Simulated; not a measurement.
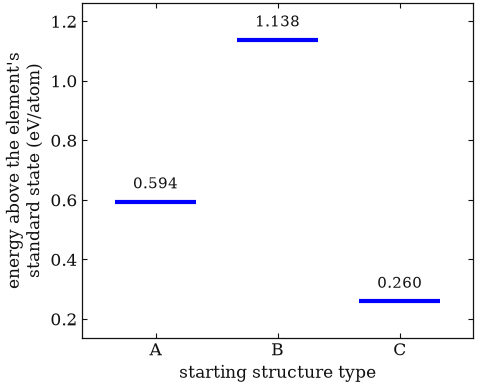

The plot gives the computed energy above the element's standard state of each starting structure type for Ru. The labels are replaced by letters. In alphabetical order the cases are: black phosphorus type; omega type; trigonal selenium type.

How it was computed, with an electronic-structure code: a formula put on the sites of a structure type, uncorrected energy per atom over the elements' standard states (H N O F Cl as gases), plane-wave PAW DFT, cell and atoms relaxed at 0 K and 0 GPa, spin start parallel or as listed, metals to 4 meV/atom. Level: PBE, no spin polarisation.

| setting | value |
| --- | --- |
| wave cutoff | 420 eV |

The names give the starting types; a cell can relax into another structure.

Which letter stands for which starting structure type?

A: black phosphorus type (0.594 eV/atom); B: trigonal selenium type (1.138 eV/atom); C: omega type (0.260 eV/atom).

Run times: 3 timed runs behind this (PBE cell relaxation; inputs of 3 to 4 atoms) took 61 s to 4.5 min of wall time each, on one thread (processor not recorded). The program was a development build.
